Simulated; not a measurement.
**Run report: NiSi, geometry relaxation (part 1 of 2)**

System: NiSi (Fm-3m, 2 atoms in the cell).
Method: DFT, LDA, plane waves, PAW, no spin polarisation.

The structure was built on a prototype by a generator; it need not be a known phase. Some settings of this run were made unusual or wrong on purpose. Figures and captions count atoms from 1; the log counts them from 0 in places.

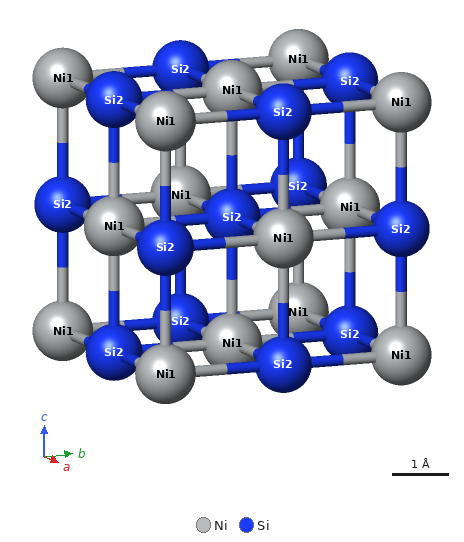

Figure 1. The starting structure (ball-and-stick view of the cell 4 times as large as that of the calculation, set on its symmetry axes, seen slightly off an axis; atoms are numbered from 1 in the order of the input). Near neighbours in the crystal (not all of them lie inside the picture): Ni has 6 Si at 2.30 Å; Si has 6 Ni at 2.30 Å.

## Outcome

```json
{"quantity": "outcome", "value": "converged"}
{"quantity": "space group (tolerance 0.01 Å)", "value": "Fm-3m (225)"}
{"quantity": "electrons treated", "value": "22"}
{"quantity": "free energy", "value": "−6374.5667 eV"}
{"quantity": "Fermi energy", "value": "15.175 eV"}
{"quantity": "pressure", "value": "0.00 GPa"}
{"quantity": "final volume", "value": "28.63 Å³"}
{"quantity": "largest force (length of the vector) at the end", "value": "under 0.001 eV/Å"}
{"quantity": "final cell", "value": "a = 3.434 Å, b = 3.434 Å, c = 3.434 Å, α = 60.00°, β = 60.00°, γ = 60.00°"}
{"quantity": "hardware", "value": "1 thread of Intel Xeon (Granite Rapids), 128 GiB of memory available, shared host"}
{"quantity": "wall time", "value": "1.4 s"}
{"quantity": "peak memory", "value": "0.32 GiB"}
```

A setting was made wrong on purpose: one k-point for a small cell (`kpoints.mp_grid.grid`). One point cannot sample the zone of a small cell. The program still converged, but the numbers can't be taken as results for the intended system.

## Input file
```yaml
crystal:
  lattice:
    - [0.0, 2.3024851496, 2.3024851496]
    - [2.3024851496, 0.0, 2.3024851496]
    - [2.3024851496, 2.3024851496, 0.0]
  atoms:
    - { symbol: Ni, position: [0.0, 0.0, 0.0] }
    - { symbol: Si, position: [0.5, 0.5, 0.5] }
kpoints:
  mp_grid: { grid: [1, 1, 1] }
scf:
  occupations: { method: fermi_dirac, width: 0.08 }
  max_iter: 60
hamiltonian:
  xc: lda
  pseudopotentials: { kind: paw }
output:
  forces: true
  stress: true
relax:
  f_tol: 0.005
  max_steps: 40
  cell: {}
```

Run as:
```bash
dft run input.yaml --threads 1 --pin off --max-ram 2048MiB --backend cpu --events-out ev --progress --plain --runs-dir out
```

## Output
```
The last accepted step is kept in [file] (removed where the run ends without a failure and the disk answers)
Engine: dft, x86_64-unknown-linux-gnu
Pseudopotentials: kind: paw
Pseudopotential: Ni, paw, valence charge 18, recommended cutoff 420 eV (normal), Ni.paw
Pseudopotential: Si, paw, valence charge 4, recommended cutoff 420 eV (normal), Si.paw
Functional definition: SPW92
  exchange = slater_x
  correlation = pw_c
Crystal: 2 atoms, lattice volume = 24.413 Å³
Basis set: ecut = 420 eV, 531 PW (Γ)
Bands: 15, of which v1, the nominal top of the filled ones, is band 11 counted from 1 (10 counted from 0)
Symmetry: 48 space group operations
Space group: Fm-3m (ITA 225), of the structure as read, at distance tolerance 2.9e-5 Å
k-points: 1
Non-local potential: Ni, projectors of the file, l = 0: 3, l = 1: 2, l = 2: 3, l = 3: 1
Non-local potential: Si, projectors of the file, l = 0: 2, l = 1: 2, l = 2: 2
PAW form: soft (Blöchl's): semilocal exchange-correlation on the pseudo side does not see the compensation charge
PAW frozen core: Ni, regenerated for the run's functional, and the local potential with it (the file was generated under x = pbe(κ = 0.804, μ = 0.2195149727645171), c = pbe(β = 0.06672455060314922))
PAW frozen core: Si, regenerated for the run's functional, and the local potential with it (the file was generated under x = pbe(κ = 0.804, μ = 0.2195149727645171), c = pbe(β = 0.06672455060314922))
PAW one-centre angular grid: Ni, 590 points (default); XC on 64 Gauss nodes
PAW one-centre angular grid: Si, 110 points (default); XC on 64 Gauss nodes
Initial density: superposition of atomic densities (neutral atoms: chi_scale 0, normalization atom), corrected by the library's trained network
Initial wavefunctions: pseudopotential atomic-orbital guess
Functional: x = slater, c = lda
SCF iter   1: F=—  HF=-6374.544308 eV  |F-HF|=—  |Δ(HF+E_count)|=         —  Δρ=7.60e-2  dr2=1.05e0  ethr=1.77e-3  ⟨swp⟩=6.0  Hψ=84  notcnv=0
preconditioner: auto → none  [insulator: Δε(μ)=7.067 eV  Ē_g=11.187 eV  σ=0.080 eV  W_gap=0.67  n_scr=8 (ndim 8)  ℏωp=28.1 eV  f_vac=0.000  D(μ)=16.67/eV (n_scr^D=536)  ε∞_Penn≈7.3]
SCF iter   2: F=—  HF=-6374.680317 eV  |F-HF|=—  |Δ(HF+E_count)|=   1.36e-1  Δρ=1.25e-1  dr2=2.16e0  ethr=1.77e-3  ⟨swp⟩=5.0  Hψ=42  notcnv=0
SCF iter   3: F=—  HF=-6374.310097 eV  |F-HF|=—  |Δ(HF+E_count)|=   3.70e-1  Δρ=2.30e-2  dr2=6.61e-2  ethr=1.77e-3  ⟨swp⟩=4.0  Hψ=33  notcnv=0
SCF iter   4: F=—  HF=-6374.281278 eV  |F-HF|=—  |Δ(HF+E_count)|=   2.88e-2  Δρ=2.96e-3  dr2=5.89e-4  ethr=3.01e-4  ⟨swp⟩=4.0  Hψ=36  notcnv=0
SCF iter   5: F=—  HF=-6374.280352 eV  |F-HF|=—  |Δ(HF+E_count)|=   9.25e-4  Δρ=1.65e-3  dr2=3.87e-4  ethr=2.68e-6  ⟨swp⟩=2.0  Hψ=25  notcnv=0
SCF iter   6: F=—  HF=-6374.279969 eV  |F-HF|=—  |Δ(HF+E_count)|=   3.84e-4  Δρ=9.62e-4  dr2=1.10e-4  ethr=1.76e-6  ⟨swp⟩=3.0  Hψ=35  notcnv=0
SCF iter   7: F=—  HF=-6374.279850 eV  |F-HF|=—  |Δ(HF+E_count)|=   1.18e-4  Δρ=1.05e-4  dr2=1.36e-6  ethr=4.99e-7  ⟨swp⟩=2.0  Hψ=25  notcnv=0
SCF iter   8: F=—  HF=-6374.279840 eV  |F-HF|=—  |Δ(HF+E_count)|=   1.06e-5  Δρ=2.60e-5  dr2=5.81e-8  ethr=4.55e-10  ⟨swp⟩=6.0  Hψ=106  notcnv=0
SCF iter   9: F=-6374.279840 eV  HF=-6374.279840 eV  |F-HF|=9.38e-10  |Δ(HF+E_count)|=   8.72e-9  Δρ=3.02e-6  dr2=9.39e-10  ethr=2.64e-10  ⟨swp⟩=4.0  Hψ=60  notcnv=0
SCF 1 converged in 9 iterations: F = -6374.279840 eV  dr2 = 9.39e-10
  greatest PAW one-centre occupation: 1.002 electrons in one spin orbital (limit 2), on the Ni atom at site 0 (counted from 0), in its partial waves of l = 1
relax step   1: F+E_penalty+E_count = -6374.27983959 eV  Δ(F+E_penalty+E_count) = +0.000e0 eV  max|allowed force component| = 1.227e-23 eV/Å  Δτ_max = 0.0000 Å  P = +25.430 GPa  Ω = 24.413 Å³  (9 SCF iters, dr2 threshold 1.00e-7 eV, accepted)
Crystal: 2 atoms, lattice volume = 26.356 Å³
Initial density: handed on by an earlier stage of this run
Initial wavefunctions: those handed on with the density
iter 1 solved again at ethr=1.07e-4 eV; its pass at ethr=3.10e-3 eV (dr2=2.36e-2 eV) is discarded
SCF iter   1: F=—  HF=-6374.499443 eV  |F-HF|=—  |Δ(HF+E_count)|=         —  Δρ=1.19e-2  dr2=2.36e-2  ethr=1.07e-4  ⟨swp⟩=1.0  Hψ=93  notcnv=0
preconditioner: auto → none  [insulator: Δε(μ)=5.742 eV  Ē_g=10.028 eV  σ=0.080 eV  W_gap=0.67  n_scr=8 (ndim 8)  ℏωp=27.1 eV  f_vac=0.005  D(μ)=16.67/eV (n_scr^D=536)  ε∞_Penn≈8.3]
SCF iter   2: F=—  HF=-6374.505450 eV  |F-HF|=—  |Δ(HF+E_count)|=   6.01e-3  Δρ=1.82e-2  dr2=5.84e-2  ethr=1.07e-4  ⟨swp⟩=2.0  Hψ=29  notcnv=0  recentre
SCF iter   3: F=—  HF=-6374.496452 eV  |F-HF|=—  |Δ(HF+E_count)|=   9.00e-3  Δρ=6.36e-3  dr2=6.67e-3  ethr=1.07e-4  ⟨swp⟩=2.0  Hψ=25  notcnv=0
SCF iter   4: F=—  HF=-6374.495359 eV  |F-HF|=—  |Δ(HF+E_count)|=   1.09e-3  Δρ=1.34e-3  dr2=3.59e-4  ethr=3.03e-5  ⟨swp⟩=2.0  Hψ=18  notcnv=0
SCF iter   5: F=—  HF=-6374.495303 eV  |F-HF|=—  |Δ(HF+E_count)|=   5.64e-5  Δρ=1.56e-4  dr2=4.42e-6  ethr=1.63e-6  ⟨swp⟩=3.0  Hψ=21  notcnv=0
SCF iter   6: F=—  HF=-6374.495298 eV  |F-HF|=—  |Δ(HF+E_count)|=   5.24e-6  Δρ=4.14e-5  dr2=3.03e-7  ethr=2.01e-8  ⟨swp⟩=2.0  Hψ=24  notcnv=0
SCF iter   7: F=-6374.495298 eV  HF=-6374.495298 eV  |F-HF|=1.64e-9  |Δ(HF+E_count)|=   4.75e-8  Δρ=2.78e-6  dr2=1.23e-9  ethr=9.09e-10  ⟨swp⟩=4.0  Hψ=48  notcnv=0
SCF 2 converged in 7 iterations: F = -6374.495298 eV  dr2 = 1.23e-9
relax step   2: F+E_penalty+E_count = -6374.49529754 eV  Δ(F+E_penalty+E_count) = -2.155e-1 eV  max|allowed force component| = 5.916e-30 eV/Å  Δτ_max = 0.0000 Å  P = +11.074 GPa  Ω = 26.356 Å³  energy of the carried Pulay correction = -4.541e-4 eV  (7 SCF iters, dr2 threshold 2.00e-7 eV, accepted)
Crystal: 2 atoms, lattice volume = 28.078 Å³
Basis set: ecut = 420 eV, 537 PW (Γ)
iter 1 solved again at ethr=5.02e-5 eV; its pass at ethr=3.10e-3 eV (dr2=1.10e-2 eV) is discarded
SCF iter   1: F=—  HF=-6374.565075 eV  |F-HF|=—  |Δ(HF+E_count)|=         —  Δρ=7.97e-3  dr2=1.10e-2  ethr=5.02e-5  ⟨swp⟩=1.0  Hψ=93  notcnv=0
preconditioner: auto → none  [insulator: Δε(μ)=5.091 eV  Ē_g=9.382 eV  σ=0.080 eV  W_gap=0.67  n_scr=14 (ndim 8)  ℏωp=26.2 eV  f_vac=0.005  D(μ)=16.67/eV (n_scr^D=530)  ε∞_Penn≈8.8]
SCF iter   2: F=—  HF=-6374.567377 eV  |F-HF|=—  |Δ(HF+E_count)|=   2.30e-3  Δρ=1.10e-2  dr2=2.39e-2  ethr=5.02e-5  ⟨swp⟩=3.0  Hψ=30  notcnv=0  recentre
SCF iter   3: F=—  HF=-6374.563979 eV  |F-HF|=—  |Δ(HF+E_count)|=   3.40e-3  Δρ=5.20e-3  dr2=4.52e-3  ethr=5.02e-5  ⟨swp⟩=3.0  Hψ=30  notcnv=0
SCF iter   4: F=—  HF=-6374.563280 eV  |F-HF|=—  |Δ(HF+E_count)|=   6.99e-4  Δρ=7.94e-4  dr2=1.20e-4  ethr=2.05e-5  ⟨swp⟩=2.0  Hψ=18  notcnv=0
SCF iter   5: F=—  HF=-6374.563275 eV  |F-HF|=—  |Δ(HF+E_count)|=   5.19e-6  Δρ=6.00e-5  dr2=7.46e-7  ethr=5.44e-7  ⟨swp⟩=2.0  Hψ=24  notcnv=0
SCF iter   6: F=-6374.563275 eV  HF=-6374.563275 eV  |F-HF|=1.78e-10  |Δ(HF+E_count)|=   1.44e-7  Δρ=7.73e-6  dr2=5.50e-9  ethr=9.09e-10  ⟨swp⟩=5.0  Hψ=56  notcnv=0
SCF 3 converged in 6 iterations: F = -6374.563275 eV  dr2 = 5.50e-9
relax step   3: F+E_penalty+E_count = -6374.56327509 eV  Δ(F+E_penalty+E_count) = -6.798e-2 eV  max|allowed force component| = 5.654e-30 eV/Å  Δτ_max = 0.0000 Å  P = +2.132 GPa  Ω = 28.078 Å³  energy of the carried Pulay correction = -8.285e-4 eV  (6 SCF iters, dr2 threshold 2.00e-7 eV, accepted)
Crystal: 2 atoms, lattice volume = 28.522 Å³
iter 1 solved again at ethr=2.20e-6 eV; its pass at ethr=3.10e-3 eV (dr2=4.85e-4 eV) is discarded
SCF iter   1: F=—  HF=-6374.566563 eV  |F-HF|=—  |Δ(HF+E_count)|=         —  Δρ=1.69e-3  dr2=4.99e-4  ethr=2.20e-6  ⟨swp⟩=1.0  Hψ=90  notcnv=0
preconditioner: auto → none  [insulator: Δε(μ)=4.893 eV  Ē_g=9.199 eV  σ=0.080 eV  W_gap=0.67  n_scr=14 (ndim 8)  ℏωp=26.0 eV  f_vac=0.000  D(μ)=16.67/eV (n_scr^D=530)  ε∞_Penn≈9.0]
SCF iter   2: F=—  HF=-6374.566623 eV  |F-HF|=—  |Δ(HF+E_count)|=   5.98e-5  Δρ=1.94e-3  dr2=8.04e-4  ethr=2.20e-6  ⟨swp⟩=3.0  Hψ=34  notcnv=0
SCF iter   3: F=—  HF=-6374.566521 eV  |F-HF|=—  |Δ(HF+E_count)|=   1.02e-4  Δρ=1.25e-3  dr2=2.51e-4  ethr=2.20e-6  ⟨swp⟩=3.0  Hψ=33  notcnv=0
SCF iter   4: F=—  HF=-6374.566488 eV  |F-HF|=—  |Δ(HF+E_count)|=   3.32e-5  Δρ=5.19e-4  dr2=4.42e-5  ethr=1.14e-6  ⟨swp⟩=1.0  Hψ=15  notcnv=0
SCF iter   5: F=—  HF=-6374.566467 eV  |F-HF|=—  |Δ(HF+E_count)|=   2.09e-5  Δρ=8.94e-5  dr2=1.17e-6  ethr=2.01e-7  ⟨swp⟩=2.0  Hψ=18  notcnv=0
SCF iter   6: F=-6374.566467 eV  HF=-6374.566467 eV  |F-HF|=8.68e-9  |Δ(HF+E_count)|=   1.63e-7  Δρ=7.77e-6  dr2=1.77e-8  ethr=9.09e-10  ⟨swp⟩=4.0  Hψ=62  notcnv=0
SCF 4 converged in 6 iterations: F = -6374.566467 eV  dr2 = 1.77e-8
relax step   4: F+E_penalty+E_count = -6374.56646677 eV  Δ(F+E_penalty+E_count) = -3.192e-3 eV  max|allowed force component| = 2.630e-30 eV/Å  Δτ_max = 0.0000 Å  P = +0.261 GPa  Ω = 28.522 Å³  energy of the carried Pulay correction = -9.212e-4 eV  (6 SCF iters, dr2 threshold 2.00e-7 eV, accepted)
Crystal: 2 atoms, lattice volume = 28.585 Å³
iter 1 solved again at ethr=4.75e-8 eV; its pass at ethr=3.10e-3 eV (dr2=1.05e-5 eV) is discarded
SCF iter   1: F=—  HF=-6374.566509 eV  |F-HF|=—  |Δ(HF+E_count)|=         —  Δρ=2.25e-4  dr2=8.96e-6  ethr=4.75e-8  ⟨swp⟩=2.0  Hψ=88  notcnv=0
preconditioner: auto → none  [insulator: Δε(μ)=4.862 eV  Ē_g=9.171 eV  σ=0.080 eV  W_gap=0.67  n_scr=14 (ndim 8)  ℏωp=26.0 eV  f_vac=0.000  D(μ)=16.67/eV (n_scr^D=530)  ε∞_Penn≈9.0]
SCF iter   2: F=—  HF=-6374.566509 eV  |F-HF|=—  |Δ(HF+E_count)|=   5.77e-7  Δρ=2.37e-4  dr2=1.24e-5  ethr=4.07e-8  ⟨swp⟩=3.0  Hψ=33  notcnv=0
SCF iter   3: F=—  HF=-6374.566508 eV  |F-HF|=—  |Δ(HF+E_count)|=   1.25e-6  Δρ=1.93e-4  dr2=6.02e-6  ethr=4.07e-8  ⟨swp⟩=3.0  Hψ=33  notcnv=0
SCF iter   4: F=—  HF=-6374.566507 eV  |F-HF|=—  |Δ(HF+E_count)|=   7.33e-7  Δρ=8.95e-5  dr2=1.32e-6  ethr=2.74e-8  ⟨swp⟩=1.0  Hψ=15  notcnv=0
SCF iter   5: F=-6374.566507 eV  HF=-6374.566507 eV  |F-HF|=4.96e-8  |Δ(HF+E_count)|=   1.64e-7  Δρ=1.77e-5  dr2=4.49e-8  ethr=7.76e-10  ⟨swp⟩=3.0  Hψ=62  notcnv=0
SCF 5 converged in 5 iterations: F = -6374.566507 eV  dr2 = 4.49e-8
relax step   5: F+E_penalty+E_count = -6374.56650700 eV  Δ(F+E_penalty+E_count) = -4.023e-5 eV  max|allowed force component| = 8.020e-30 eV/Å  Δτ_max = 0.0000 Å  P = +0.011 GPa  Ω = 28.585 Å³  energy of the carried Pulay correction = -9.343e-4 eV  (5 SCF iters, dr2 threshold 1.71e-7 eV, accepted)
Initial wavefunctions: pseudopotential atomic-orbital guess (no wavefunctions were taken with the density)
iter 1 solved again at ethr=2.20e-6 eV; its pass at ethr=3.10e-3 eV (dr2=4.83e-4 eV) is discarded
SCF iter   1: F=—  HF=-6374.566380 eV  |F-HF|=—  |Δ(HF+E_count)|=         —  Δρ=1.58e-3  dr2=1.56e-5  ethr=2.20e-6  ⟨swp⟩=2.0  Hψ=110  notcnv=0
preconditioner: auto → none  [insulator: Δε(μ)=4.860 eV  Ē_g=9.171 eV  σ=0.080 eV  W_gap=0.67  n_scr=14 (ndim 8)  ℏωp=26.0 eV  f_vac=0.000  D(μ)=16.67/eV (n_scr^D=530)  ε∞_Penn≈9.0]
SCF iter   2: F=—  HF=-6374.566667 eV  |F-HF|=—  |Δ(HF+E_count)|=   2.87e-4  Δρ=8.04e-4  dr2=7.61e-6  ethr=7.08e-8  ⟨swp⟩=2.0  Hψ=19  notcnv=0
SCF iter   3: F=—  HF=-6374.566753 eV  |F-HF|=—  |Δ(HF+E_count)|=   8.63e-5  Δρ=4.75e-4  dr2=3.23e-5  ethr=3.46e-8  ⟨swp⟩=2.0  Hψ=25  notcnv=0  recentre
SCF iter   4: F=—  HF=-6374.566755 eV  |F-HF|=—  |Δ(HF+E_count)|=   2.08e-6  Δρ=1.98e-5  dr2=4.88e-8  ethr=3.46e-8  ⟨swp⟩=3.0  Hψ=33  notcnv=0
SCF iter   5: F=—  HF=-6374.566739 eV  |F-HF|=—  |Δ(HF+E_count)|=   1.60e-5  Δρ=1.03e-6  dr2=2.62e-11  ethr=2.22e-10  ⟨swp⟩=2.0  Hψ=18  notcnv=0
SCF iter   6: F=-6374.566739 eV  HF=-6374.566739 eV  |F-HF|=1.82e-12  |Δ(HF+E_count)|=  7.91e-11  Δρ=1.01e-7  dr2=8.52e-13  ethr=1.00e-12  ⟨swp⟩=6.0  Hψ=72  notcnv=0
SCF 6 converged in 6 iterations: F = -6374.566739 eV  dr2 = 8.52e-13
```
